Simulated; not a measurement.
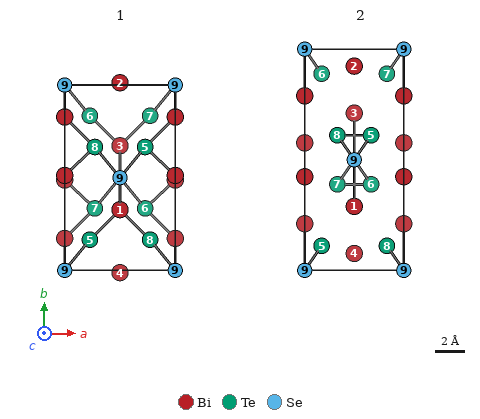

Two geometries of a crystal of Bi$_{2}$Te$_{2}$Se (built on the K2P2Pd-63 type type), drawn at one scale. One is the start of a relaxation, the other its converged end. Style: ball-and-stick. Shown: the conventional cell (2 times the calculation's cell), along the c axis. Lengths and directions refer to the drawn axes.

These are results of DFT, PBEsol, plane waves, PAW, not measurements. (plane-wave cutoff 420 eV; k-point mesh 4 × 4 × 4; occupations fermi dirac; smearing width 0.03 eV; no spin polarisation; cell and atoms relaxed; force threshold 0.01 eV/Å; at most 120 steps)

Q: Which geometry has the lower energy?

A: Structure 1 is the relaxed one. The largest moves relative to the cell, 1.15 Å, are those of Bi atoms. Largest moves by element: Bi 1.15 Å, Te 0.83 Å. Se stays in place. The drawn cell changes as follows: a 6.912 → 7.713 Å (+11.6 %), b 15.432 → 12.931 Å (−16.2 %), c 6.422 → 6.958 Å (+8.3 %); the volume changes by +1.3 %. Some distances before and after: Te–Te 2.354 → 3.508 Å, Bi–Se 3.629 → 2.827 Å, Bi–Te 3.683 → 2.890 Å, Se–Te 2.626 → 3.269 Å. New near contacts form: Bi–Te (3.57 → 2.97 Å), Bi–Te (3.68 → 2.89 Å). Near contacts open: Te–Te (2.35 → 3.51 Å). The space group stays Cmcm (No. 63). Over 17 accepted moves (19 points after the start) the energy falls by 829 meV per atom. The largest force component goes from 9.1 to 0.0023 eV/Å. The pressure goes from 5.80 to 0.00 GPa. The SCF was repeated twice at an unchanged geometry on a basis and grid sized afresh for the cell, which shifted the energy by 0.7 meV per atom at most. The run took 3.7 min on 4 threads of Arm Neoverse V1, on a shared host, peak memory 1.3 GiB.
